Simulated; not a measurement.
# Thickness series of a Zr/GaN/Hf junction, part 2 of 6

How fast does the current through Zr/GaN/Hf fall with each added layer? The lower electrode is Zr hcp(0001), the upper one Hf hcp(0001); the barrier is GaN wurtzite(0001) (whole bilayers). In the first transport cell, after relaxation, the nearest pair of electrode and barrier is Zr–N at 2.12 Å, along the normal, at the lower face and Hf–Ga at 3.00 Å, at a slant, at the upper one. All share a net of side 3.22 Å, which strains the lower electrode by -0.3 %, the upper one by +0.6 % and the barrier by +0.0 %, against typed lattice constants near PBE's. The first steps treat the bulk electrodes alone.

PBE DFT, plane waves, PAW files (the session's first sound run).

So far: Set-up; Layer spacing of the electrode, electrode Zr hcp(0001); The strained electrode, electrode Hf hcp(0001).

## (4) Relaxing the interfaces

System of this step: Zr/GaN/Hf. The cell holds 16 atoms: 4 Zr, 4 N, 4 Ga and 4 Hf. Cell: a = 3.220 Å, b = 3.220 Å, c = 44.708 Å, α = 90.0°, β = 90.0°, γ = 120.0°. Vacuum lies along c.

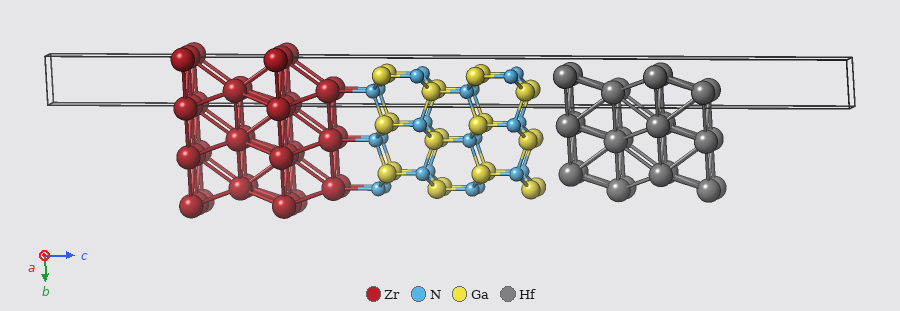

The cell of this step (zirconium red, nitrogen blue, gallium yellow, hafnium grey). 2×3×1 cells are drawn. Some periodic images of atoms are drawn too.

Tunnelling depends exponentially on distance, so the interfaces are relaxed first. A short slab in vacuum serves: only the barrier and the layers next to it are taken over, and later cells can add or drop layers in the barrier's middle. The dipole correction removes the field that unlike faces would set up across the vacuum.

input.yaml reads:

```yaml
crystal:
  lattice:
    - [3.22, 0.0, 0.0]
    - [-1.61, 2.7886018002, 0.0]
    - [0.0, 0.0, 44.7081578652]
  atoms:
    - { symbol: Zr, position: [0.0, 0.0, 0.1789382605] }
    - { symbol: Zr, position: [0.33333333, 0.66666667, 0.2368829912] }
    - { symbol: Zr, position: [0.0, 0.0, 0.2948277219] }
    - { symbol: Zr, position: [0.33333333, 0.66666667, 0.3527724526] }
    - { symbol: "N", position: [0.33333333, 0.66666667, 0.4089143318] }
    - { symbol: Ga, position: [0.66666667, 0.33333333, 0.4233304928] }
    - { symbol: "N", position: [0.66666667, 0.33333333, 0.4675166122] }
    - { symbol: Ga, position: [0.33333333, 0.66666667, 0.4819327731] }
    - { symbol: "N", position: [0.33333333, 0.66666667, 0.5261188925] }
    - { symbol: Ga, position: [0.66666667, 0.33333333, 0.5405350535] }
    - { symbol: "N", position: [0.66666667, 0.33333333, 0.5847211728] }
    - { symbol: Ga, position: [0.33333333, 0.66666667, 0.5991373338] }
    - { symbol: Hf, position: [0.66666667, 0.33333333, 0.6523708397] }
    - { symbol: Hf, position: [0.33333333, 0.66666667, 0.7086011397] }
    - { symbol: Hf, position: [0.66666667, 0.33333333, 0.7648314396] }
    - { symbol: Hf, position: [0.33333333, 0.66666667, 0.8210617395] }
kpoints:
  mp_grid: { grid: [8, 8, 1] }
scf:
  occupations: { method: fermi_dirac, width: 0.1 }
  max_iter: 150
hamiltonian:
  xc: pbe
efield:
  axis: 3
  dipole_correction: true
relax:
  f_tol: 0.04
  max_steps: 60
output:
  forces: true
```

Command:

```console
$ dft run input.yaml --threads 4 --pin off --max-ram 12288MiB --backend cpu --events-out ev --progress --plain --runs-dir out
```

Numbers of over 12 decimals in the logs are rounded to 6 here.

What it wrote:

```text
[...]
Crystal: 16 atoms, lattice volume = 401.448 Å³
Basis set: ecut = 420 eV, 7985 PW (Γ), exchange–correlation on 48×48×600 points (8 copies of the dense FFT grid, shifted against one another)
Bands: 135, of which v1, the nominal top of the filled ones, is band 112 counted from 1 (111 counted from 0)
Symmetry: 6 space group operations
[...]
k-points: 10 of 64 (time reversal used)
[...]
SCF iter   1: F=—  HF=-96290.238942 eV  |F-HF|=—  |Δ(HF+E_count)|=         —  Δρ=1.16e-2  dr2=1.35e2  ethr=1.77e-3  p=0.006 e·Å  D=2.66e-3 V/Å  ΔV_dip=-0.12 eV  dr2_dipole=1.77e2  V_vac-E_F(+/−)=4.20/4.32 eV  ⟨swp⟩=5.6  Hψ=5053  notcnv=0  defer=10
efield: sawtooth ramp at fractional position 0.9500 (placed from the atoms, in the widest stretch of the axis that holds none; the zero of the levels goes with the place), width 0.1000; the density the first Hamiltonian is built on has a dipole p = 0.006 e·Å; the dipole correction subtracts the counter field D = 2.66e-3 V/Å, which shifts the + side's vacuum level by -0.12 eV against the − side's; the planar-averaged density in the ramp window peaks in size at 1.3e-4 e/Å³
[...]
SCF iter   2: F=—  HF=-96289.904113 eV  |F-HF|=—  |Δ(HF+E_count)|=   3.35e-1  Δρ=6.74e-3  dr2=9.51e0  ethr=1.77e-3  p=-0.009 e·Å  D=-4.21e-3 V/Å  ΔV_dip=0.19 eV  dr2_dipole=2.35e0  V_vac-E_F(+/−)=4.43/4.24 eV  ⟨swp⟩=2.2  Hψ=1706  notcnv=0  defer=19
[...]
SCF iter   6: F=-96289.819092 eV  HF=-96289.819115 eV  |F-HF|=2.28e-5  |Δ(HF+E_count)|=   2.81e-5  Δρ=6.77e-5  dr2=3.36e-5  ethr=1.79e-8  p=-0.008 e·Å  D=-3.59e-3 V/Å  ΔV_dip=0.16 eV  dr2_dipole=3.76e-6  V_vac-E_F(+/−)=4.34/4.18 eV  ⟨swp⟩=5.4  Hψ=6722  notcnv=0
WARN: efield: at this solve's end the planar-averaged density reaches 3.84e-5 e/Å³ inside the ramp window [0.9276, 0.0724] (bound 1e-5 e/Å³); the window's nearer edge stands 4.76 Å from this solve's nearest atom along the axis. Its work functions, free energy, forces, stress, dipole, levels and responses can be off, and this figure does not tell by how much. A short vacuum, a low `basis.ecutwfc` or `basis.ecutrho_ratio` and negative occupations (`scf.occupations.method`) can put density there. See the manual's quickstart, § The vacuum guard
SCF 1 converged in 6 iterations: F = -96289.819092 eV  dr2 = 3.36e-5
[...]
relax step   1: F+E_penalty+E_count = -96289.81909224 eV  Δ(F+E_penalty+E_count) = +0.000e0 eV  max|allowed force component| = 2.068e0 eV/Å  Δτ_max = 0.0000 Å  (6 SCF iters, dr2 threshold 4.00e-5 eV, accepted)
[...]
SCF iter   1: F=—  HF=-96290.598855 eV  |F-HF|=—  |Δ(HF+E_count)|=         —  Δρ=9.78e-3  dr2=5.03e0  ethr=2.40e-3  p=-0.008 e·Å  D=-3.59e-3 V/Å  ΔV_dip=0.16 eV  dr2_dipole=1.45e0  V_vac-E_F(+/−)=4.31/4.15 eV  ⟨swp⟩=1.0  Hψ=4716  notcnv=0  defer=12
efield: sawtooth ramp at fractional position 0.9500 (handed on by an earlier solve), width 0.1000; the density the first Hamiltonian is built on has a dipole p = -0.008 e·Å; the dipole correction subtracts the counter field D = -3.59e-3 V/Å, which shifts the + side's vacuum level by +0.16 eV against the − side's; the planar-averaged density in the ramp window peaks in size at 3.8e-5 e/Å³
[...]
SCF iter   2: F=—  HF=-96290.426360 eV  |F-HF|=—  |Δ(HF+E_count)|=   1.72e-1  Δρ=5.45e-3  dr2=7.07e-1  ethr=2.25e-3  p=-0.008 e·Å  D=-3.56e-3 V/Å  ΔV_dip=0.16 eV  dr2_dipole=1.19e-1  V_vac-E_F(+/−)=4.29/4.13 eV  ⟨swp⟩=4.2  Hψ=2820  notcnv=0  defer=13
[...]
SCF iter   7: F=-96290.362307 eV  HF=-96290.362340 eV  |F-HF|=3.32e-5  |Δ(HF+E_count)|=   6.42e-5  Δρ=7.14e-5  dr2=4.22e-5  ethr=4.46e-8  p=-0.007 e·Å  D=-2.98e-3 V/Å  ΔV_dip=0.13 eV  dr2_dipole=4.84e-6  V_vac-E_F(+/−)=4.31/4.18 eV  ⟨swp⟩=3.9  Hψ=5934  notcnv=0
[...]
SCF 2 converged in 7 iterations: F = -96290.362307 eV  dr2 = 4.22e-5
relax step   2: F+E_penalty+E_count = -96290.36230705 eV  Δ(F+E_penalty+E_count) = -5.432e-1 eV  max|allowed force component| = 8.363e-1 eV/Å  Δτ_max = 0.1992 Å  (7 SCF iters, dr2 threshold 1.00e-4 eV, accepted)
[...]
SCF iter   7: F=-96290.426353 eV  HF=-96290.426355 eV  |F-HF|=2.32e-6  |Δ(HF+E_count)|=   3.82e-5  Δρ=4.45e-5  dr2=1.30e-5  ethr=1.95e-8  p=-0.006 e·Å  D=-2.84e-3 V/Å  ΔV_dip=0.13 eV  dr2_dipole=5.39e-7  V_vac-E_F(+/−)=4.30/4.18 eV  ⟨swp⟩=3.1  Hψ=5520  notcnv=0
[...]
SCF 3 converged in 7 iterations: F = -96290.426353 eV  dr2 = 1.30e-5
relax step   3: F+E_penalty+E_count = -96290.42635255 eV  Δ(F+E_penalty+E_count) = -6.405e-2 eV  max|allowed force component| = 7.530e-1 eV/Å  Δτ_max = 0.1929 Å  (7 SCF iters, dr2 threshold 4.37e-5 eV, accepted)
[...]
relax step   4: F+E_penalty+E_count = -96290.45165163 eV  Δ(F+E_penalty+E_count) = -2.530e-2 eV  max|allowed force component| = 1.412e-1 eV/Å  Δτ_max = 0.0398 Å  (6 SCF iters, dr2 threshold 9.27e-5 eV, accepted)
[...]
relax step   5: F+E_penalty+E_count = -96290.45346027 eV  Δ(F+E_penalty+E_count) = -1.809e-3 eV  max|allowed force component| = 5.245e-2 eV/Å  Δτ_max = 0.0125 Å  (8 SCF iters, accepted)
SCF iter   1: F=—  HF=-96290.454657 eV  |F-HF|=—  |Δ(HF+E_count)|=         —  Δρ=4.19e-4  dr2=1.02e-2  ethr=4.47e-5  p=-0.006 e·Å  D=-2.71e-3 V/Å  ΔV_dip=0.12 eV  dr2_dipole=4.05e-4  V_vac-E_F(+/−)=4.30/4.18 eV  ⟨swp⟩=2.0  Hψ=1752  notcnv=0  defer=20
[...]
SCF iter   7: F=-96290.453857 eV  HF=-96290.453857 eV  |F-HF|=1.81e-8  |Δ(HF+E_count)|=   9.33e-9  Δρ=1.78e-6  dr2=3.86e-8  ethr=4.46e-11  p=-0.006 e·Å  D=-2.74e-3 V/Å  ΔV_dip=0.12 eV  dr2_dipole=4.17e-9  V_vac-E_F(+/−)=4.31/4.18 eV  ⟨swp⟩=5.0  Hψ=5090  notcnv=0
[...]
SCF 6 converged in 7 iterations: F = -96290.453857 eV  dr2 = 3.86e-8
relax step   6: F+E_penalty+E_count = -96290.45385698 eV  Δ(F+E_penalty+E_count) = -3.967e-4 eV  max|allowed force component| = 2.067e-2 eV/Å  Δτ_max = 0.0060 Å  (7 SCF iters, accepted)
SCF converged after 7 iterations
Free energy (F): -96290.453857 eV
[...]
Internal energy: -96290.116574 eV  (E = F + TS)
E sigma→0 (E₀):  -96290.285215 eV
Entropy (-TS):   -0.337283 eV (-21.080 meV/atom)
Fermi energy:    8.936636 eV
Dipole field:    D = -0.002796 V/Å  (p = -0.006204 e·Å, saw-weighted, corrected)
Work function:   Φ+ = 4.3064 eV   Φ− = 4.1815 eV
Levels:          The Fermi level and band energies are counted from a zero that moves with the ramp; work functions are not
Vacuum region:   at the solve's end the planar-averaged density reaches 3.23e-5 e/Å³ inside the ramp window [0.9276, 0.0724] (bound 1e-5 e/Å³); by the running means of the window's planes the mean density over a ramp is at most 3.03e-5 e/Å³, which is held to the bound (the quickstart, § The vacuum guard, A window that rings)
[...]
--- Forces (eV/Å), atoms counted from 1 ---
  atom   1  Zr     0.00000000    -0.00000000    -0.00447579
  atom   2  Zr     0.00000000     0.00000000     0.00156642
  atom   3  Zr     0.00000000    -0.00000000     0.00244729
  atom   4  Zr     0.00000000     0.00000000     0.01003917
  atom   5  N      0.00000000    -0.00000000    -0.02067281
  atom   6  Ga     0.00000000     0.00000000     0.00567527
  atom   7  N      0.00000000     0.00000000     0.00287528
  atom   8  Ga     0.00000000    -0.00000000    -0.00378666
  atom   9  N      0.00000000    -0.00000000     0.00035103
  atom  10  Ga     0.00000000     0.00000000    -0.00150093
  atom  11  N     -0.00000000     0.00000000     0.00299336
  atom  12  Ga     0.00000000    -0.00000000     0.00253342
  atom  13  Hf     0.00000000     0.00000000     0.01127560
  atom  14  Hf     0.00000000    -0.00000000    -0.00795258
  atom  15  Hf     0.00000000     0.00000000    -0.00263329
  atom  16  Hf     0.00000000    -0.00000000     0.00128011
  max |Σ_I F_I| component: 1.49e-5 eV/Å
--- Relaxed structure (6 steps of the walk, 6 accepted, 0 SCFs on fresh bases) ---
  F+E_penalty+E_count = -96290.45385698 eV   max|allowed force component| = 2.067e-2 eV/Å
  atoms:
    - { symbol: Zr, position: [-1.2485311057308247e-17, -3.2381504919366264e-17, 0.184918] }
    - { symbol: Zr, position: [0.333333, 0.666667, 0.239765] }
[...]
- { symbol: Zr, position: [0.333333, 0.666667, 0.359435] }
    - { symbol: N, position: [0.333333, 0.666667, 0.406784] }
    - { symbol: Ga, position: [0.666667, 0.333333, 0.421417] }
    - { symbol: N, position: [0.666667, 0.333333, 0.465279] }
    - { symbol: Ga, position: [0.333333, 0.666667, 0.480182] }
    - { symbol: N, position: [0.333333, 0.666667, 0.523981] }
    - { symbol: Ga, position: [0.666667, 0.333333, 0.538912] }
    - { symbol: N, position: [0.666667, 0.333333, 0.582676] }
    - { symbol: Ga, position: [0.333333, 0.666667, 0.598851] }
    - { symbol: Hf, position: [0.666667, 0.333333, 0.651569] }
    - { symbol: Hf, position: [0.333333, 0.666667, 0.706523] }
    - { symbol: Hf, position: [0.666667, 0.333333, 0.765479] }
    - { symbol: Hf, position: [0.333333, 0.666667, 0.818486] }
```

Wall time 83 s (4 threads of Arm Neoverse V1, shared host); peak memory 1.5 GiB; 5.4 min of CPU time.

The steps of the relaxation:

```csv
step,energy less that of the first step (eV),largest force component (eV/Å)
1,0.0000,2.0679
2,-0.5432,0.8363
3,-0.6073,0.7530
4,-0.6326,0.1412
5,-0.6344,0.0524
6,-0.6348,0.0207
```

The run keeps the 6 symmetry operations that it works with, so distortions that break them were not tested.

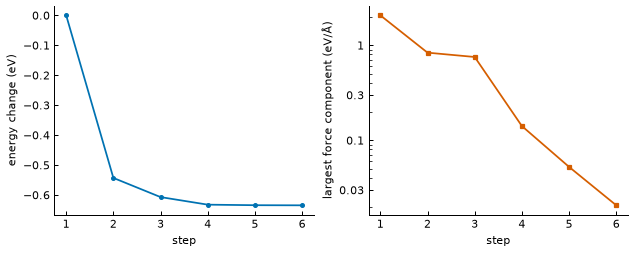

Energy and largest force along the relaxation.

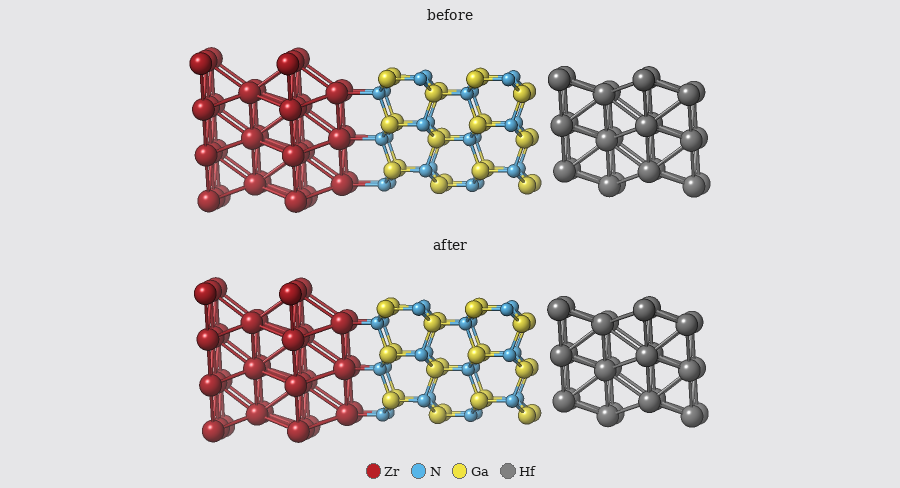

Before and after, at one scale.

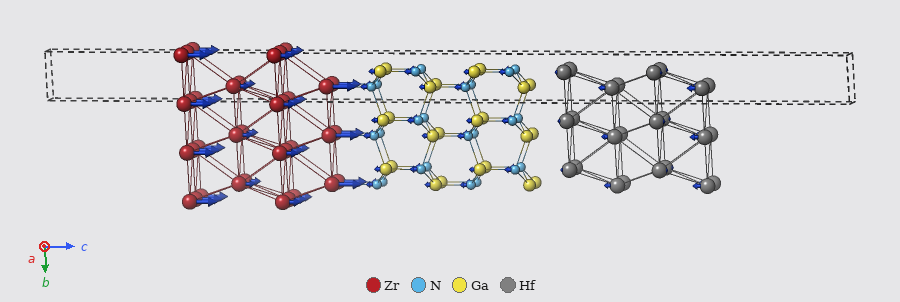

Displacements in the relaxation, exaggerated; the longest in the cell stands for 0.30 Å. 2×3×1 cells are drawn. Some periodic images of atoms are drawn too.

The atoms that moved most (Å):

```csv
atom,dx,dy,dz,length
Zr4,0.000,0.000,0.298,0.298
Zr1,0.000,0.000,0.267,0.267
Zr3,0.000,0.000,0.152,0.152
Zr2,0.000,0.000,0.129,0.129
Hf16,0.000,0.000,-0.115,0.115
N7,0.000,0.000,-0.100,0.100
N9,0.000,0.000,-0.096,0.096
N5,0.000,0.000,-0.095,0.095
```

Numbers from this step:

| Item | Value |
| --- | --- |
| free energy | -96290.4539 eV |
| Fermi energy | 8.937 eV |

The largest force component on a free atom ends at 0.021 eV/Å. At one or more of this run's solves the program warned of density in the dipole ramp over its bound, where dipole, forces and levels can be off.

(Continued in part 3 of 6.)

[Logs are printed without paths, hosts, clocks, repeated set-up lines and the standing remarks that a program may print on its own settings, such as how far it seeks lower states.]

[Hosts, paths, dates, database ids (printed as entryN), source tags and the programs' standing remarks are cut or masked in the printed files.]
